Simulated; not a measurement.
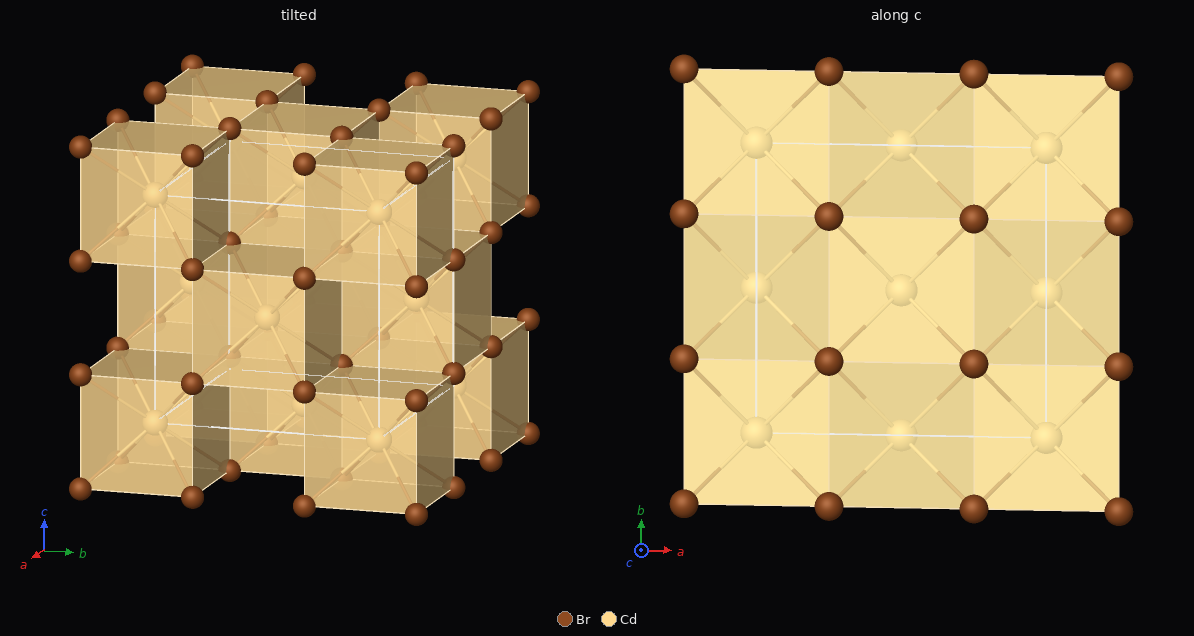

Polyhedral representation of a periodic structure, projected slightly off an axis and along the c axis. The parallelepiped is the drawn cell (a repeat of the simulation cell). A few atoms beyond the faces are included.

CdBr₂, a = 6.941 Å, b = 6.941 Å, c = 6.941 Å, α = 90.00°, β = 90.00°, γ = 91.03°. Strictly the space group is Immm (No. 71, within 0.01 Å). It is a distorted form of a face-centred cubic structure, space group Fm-3m (No. 225) within 0.25 Å: fluorite (CaF₂ type). The cell started as a structure type filled with these elements by a generator (whether the compound takes this form wasn't checked). The cell was then strained or its atoms displaced on purpose. An electronic-structure calculation with the program was run on it.

This one geometry was computed with an electronic-structure code (DFT, plane waves, PAW) at three levels of theory: r2SCAN, HSE06 and PBE. It was relaxed with r2SCAN and then strained.

How does the band gap change with the level of theory?

Answer. PBE: a gap of 0.32 eV, indirect; r2SCAN: a gap of 0.93 eV, indirect; HSE06: a gap of 1.41 eV, indirect.

Collect the results in a table.

Answer.
| level | cutoff (eV) | k-mesh of the run's cell | gap (eV) | pressure (GPa) |
| --- | --- | --- | --- | --- |
| r2SCAN | 500 | 6×6×6 | 0.93 | 0.0 |
| HSE06 | 420 | 4×4×4 | 1.41 | 0.1 |
| PBE | 420 | 6×6×6 | 0.32 | 1.2 |

Gaps are taken on the k-mesh or band path of each run.

Wall times with 3 atoms in the input: PBE single point, 1.3 s; r2SCAN single point, 2.6 s; HSE06 single point, 26 s. They ran on 4 threads (processor not recorded). Launch command: `dft run input.yaml --threads 4 --pin off --max-ram 3686MiB --backend cpu --events-out ev --progress --plain --runs-dir out`. This isn't a like-for-like benchmark. The program was a development build.
